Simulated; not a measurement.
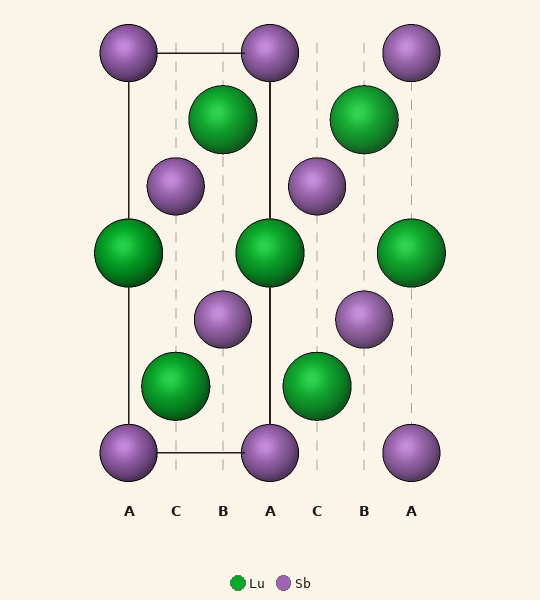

Projection along an edge of the hexagonal mesh, stacking direction [111] upwards. The dashed lines mark the three columns A (0, 0), B (1/3, 2/3) and C (2/3, 1/3). The box is the hexagonal cell of the face-centred cubic lattice. The sequence starts with the first layer at or above the cell's origin.

The compound is LuSb, taken as the input geometry of an electronic-structure calculation (not necessarily at equilibrium); the starting structure was generated, so it need not be a known form of this composition.

Give the sequence of layers in one repeat, with element and column.

Sb(A) – Lu(C) – Sb(B) – Lu(A) – Sb(C) – Lu(B) (six layers in 10.55 Å).

How are the Sb layers alone stacked?

Sb layers alone: ABC, the cubic close-packed type.

Which positions between or in the Sb layers do the other atoms fill?

Lu: three octahedral sites (per hexagonal cell).

The PBE single point behind this (2 atoms in its input) took 22 s (wall time) on 2 threads of Arm Neoverse N1, with a peak memory of 0.47 GiB. The host was shared, so the time is rough. The program was a development build.
